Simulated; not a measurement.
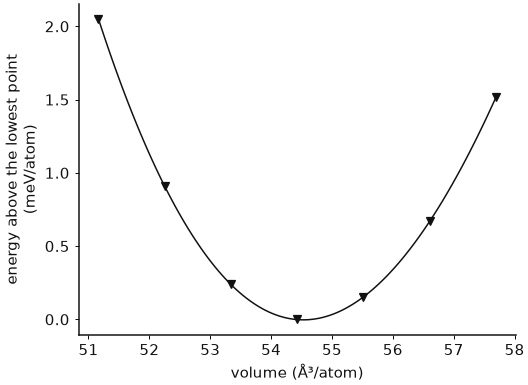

The plot gives the computed energy above the lowest point against volume.

Calculation (development build): equation of state of a cubic crystal from periodic Kohn-Sham density functional theory without spin, third-order Birch-Murnaghan fit to the free energies; pressure corrected for the finite basis. Level: PBE.

Question: For which of these solids was it computed?
A. Mn, Fd-3m (No. 227)
B. Te, Fm-3m (No. 225)
C. Na, Fd-3m (No. 227)

Answer: C, Na: energy above the lowest point from 0.00 meV/atom to 2.05 meV/atom, V0 54.53 Å³/atom, B0 2.88 GPa. The others give: Te, energy above the lowest point from 0.0 meV/atom to 18.0 meV/atom, V0 28.26 Å³/atom, B0 53.9 GPa; Mn, energy above the lowest point from 0.0 meV/atom to 27.2 meV/atom, V0 15.17 Å³/atom, B0 146 GPa.

For Mn, limits of the calculation: cubic model structure, not the ambient form; no spin polarisation, a magnetic state may lie lower.

For Na, limits of the calculation: cubic model structure, not the ambient form.

For Te, limits of the calculation: cubic model structure, not the ambient form.
